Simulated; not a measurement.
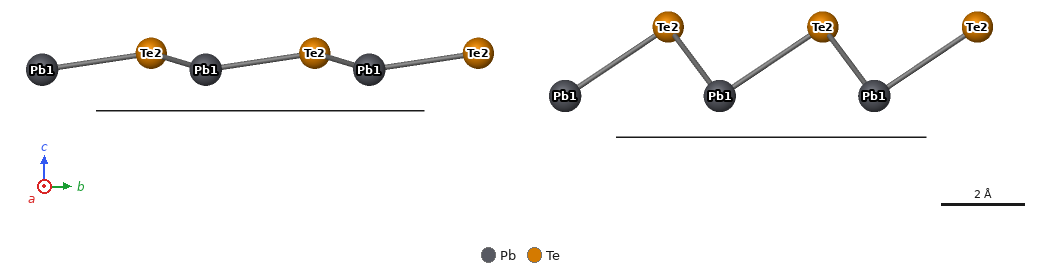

Two geometries of a slab of composition TePb, drawn at one scale. One is the start of a relaxation, the other its converged end. Style: ball-and-stick. Shown: the 2 × 2 repeat of the cell, outlined in the plane, without the vacuum, along the a axis.

Method: DFT, PBE, plane waves, PAW. (plane-wave cutoff 420 eV; k-point mesh 6 × 6 × 1; occupations fermi dirac; smearing width 0.02 eV; no spin polarisation; cell and atoms relaxed; force threshold 0.005 eV/Å)

Which one is relaxed?

Answer. The right one is the relaxed one. Over 7 accepted moves (8 points after the start) the energy falls by 1.933 eV per cell of the calculation. The largest force component goes from 1.7 to 0.0023 eV/Å. The SCF was repeated once at an unchanged geometry on a basis and grid sized afresh for the cell, which shifted the energy by 0.9 meV per cell of the calculation at most. The largest moves relative to the cell and the layer's centre, 0.64 Å, are those of Pb1 and Te2. Pb1 goes along the normal (−c). Largest moves by element: Pb 0.64 Å, Te 0.64 Å. In the plane the drawn cell goes a 9.189 → 8.686 Å (−5.5 %), b 9.189 → 8.686 Å (−5.5 %). Near-neighbour distances that change, for instance: Pb1–Te2 2.683 → 3.018 Å. Among the angles between lasting bonds that change: Te2–Pb1–Te2 117.8° → 92.0°, Pb1–Te2–Pb1 117.8° → 92.0°. The program noted that it reset the height of the cell. The run took 47 s on 1 × NVIDIA H100 80GB HBM3 with 2 threads of AMD EPYC 7R13 Processor (Zen 3), with other jobs on the host, peak memory 1.3 GiB.
